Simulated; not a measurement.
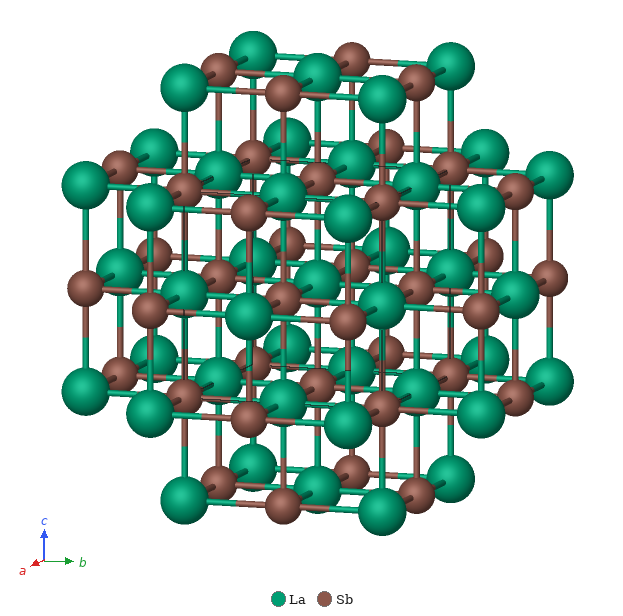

The crystal in a ball-and-stick representation, seen slightly off an axis. The outline marks the conventional unit cell. Atoms outside the box are added where they are bonded to one inside.

LaSb, rock salt (NaCl type), space group Fm-3m (No. 225), a = 6.550 Å, b = 6.550 Å, c = 6.550 Å, α = 90.00°, β = 90.00°, γ = 90.00°. Provenance: a structure type known for this compound. Earlier steps of the study may have refined or changed the cell and positions. The program was used for an electronic-structure calculation on it.

This one geometry was computed with an electronic-structure code (DFT, plane waves, PAW) at five levels of theory: PBEsol, r2SCAN, PBE, LDA and PBE with spin-orbit coupling.

**Which level gives the highest pressure at this volume, and what does that say about its equilibrium volume?**

Highest: r2SCAN (0.4 GPa), PBE (0.0 GPa) and PBE with spin-orbit coupling (-0.1 GPa), which points to the largest equilibrium volume. Lowest, with the smallest volume: LDA (-3.6 GPa). Levels within 0.5 GPa of each other can't be told apart.

**How does the band gap change with the level of theory?**

All levels give a metal.

**Collect the results in a table.**

| level | cutoff (eV) | k-mesh of the run's cell | gap (eV) | pressure (GPa) |
| --- | --- | --- | --- | --- |
| PBEsol | 420 | 10×10×10 | metal | -2.3 |
| r2SCAN | 500 | 10×10×10 | metal | 0.4 |
| PBE | 420 | 10×10×10 | metal | 0.0 |
| LDA | 420 | 10×10×10 | metal | -3.6 |
| PBE with spin-orbit coupling | 420 | 10×10×10 | metal | -0.1 |

Gaps are taken on the k-mesh or band path of each run.

Wall times with 2 atoms in the input: PBEsol single point, 1.9 s on 4 threads; PBE single point, 4.3 s on 2 threads; LDA single point, 4.7 s on 2 threads; r2SCAN single point, 11 s on 2 threads; PBE single point with spin-orbit coupling, 33 s on 2 threads. They ran on Arm Neoverse N1 or Intel Xeon Platinum 8259CL (Skylake/Cascade Lake). Each time covers all that its run computed. The hosts were shared with other jobs. The program was a development build.
